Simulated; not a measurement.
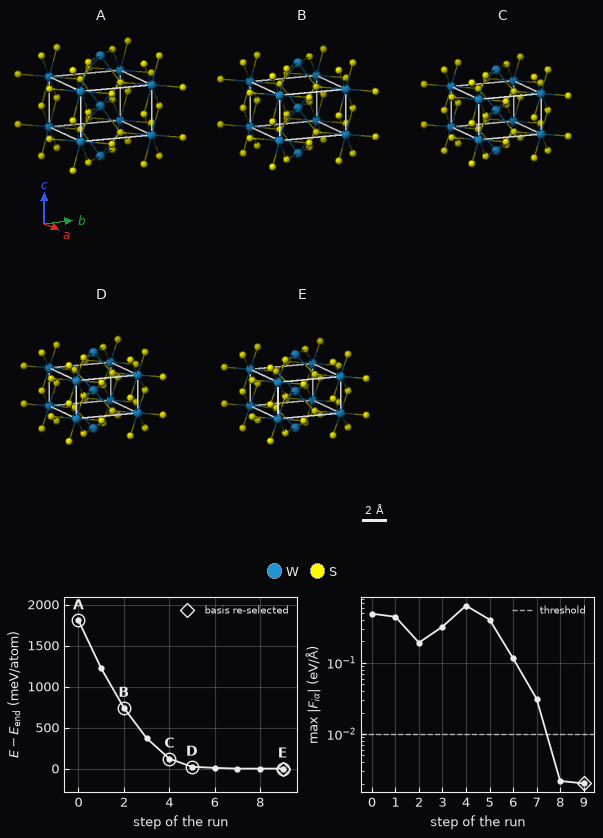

Frames of a relaxation of solid WS2 (built on the rutile type), marked on the history of the run. Style: ball-and-stick. Shown: the cell of the calculation, slightly off an axis.

Theory: DFT, PBEsol, plane waves, PAW. Settings: plane-wave cutoff 420 eV; k-point mesh 4 × 4 × 6; occupations fermi dirac; smearing width 0.03 eV; no spin polarisation; cell and atoms relaxed; force threshold 0.01 eV/Å; at most 120 steps.

Q: Describe the path.

A: Over 8 accepted moves (9 points after the start) the energy falls by 1806 meV per atom. Largest force component: 0.49 eV/Å at the start, 0.002 eV/Å at the end. Pressure: −23.78 GPa at the start and −0.02 GPa at the end. The SCF was repeated once at an unchanged geometry on a basis and grid sized afresh for the cell, which shifted the energy by 0.6 meV per atom at most. The largest moves relative to the cell, 0.16 Å, are those of S atoms. W stays in place. Cell: a = b 6.607 → 5.824 Å (−11.9 %), c 4.361 → 3.179 Å (−27.1 %). Volume −43.4 %. Near-neighbour distances that change, for instance: W–W 4.361 → 3.179 Å, S–W 2.850 → 2.349 Å, S–W 2.841 → 2.378 Å. Bond angles that change, for instance: S–W–S 79.8° → 96.1°, W–S–W 100.2° → 83.9°, S–W–S 100.2° → 83.9°. The space group stays P4_2/mnm (No. 136). Energy changes below include the shifts from bases selected anew. From step 0 to 2: S atoms move most (0.05 Å), volume −21.3 %, energy −1066 meV per atom. From step 2 to 4: S atoms move most (0.07 Å), volume −21.2 %, energy −619 meV per atom. From step 4 to 5: S atoms move most (0.13 Å), volume −9.0 %, energy −98.6 meV per atom. From step 5 to 9: volume +0.4 %, energy −22.0 meV per atom.

Timing: the PBEsol relaxation behind this (6 atoms in its input) took 1.9 min on 2 threads of Intel Xeon at 2.5 GHz (Skylake/Cascade Lake), with a peak memory of 0.52 GiB. Launch command: `dft run input.yaml --threads 2 --pin off --max-ram 2211MiB --backend cpu --events-out ev --progress --plain --runs-dir out`. The host was shared with other jobs. The program was a development build.
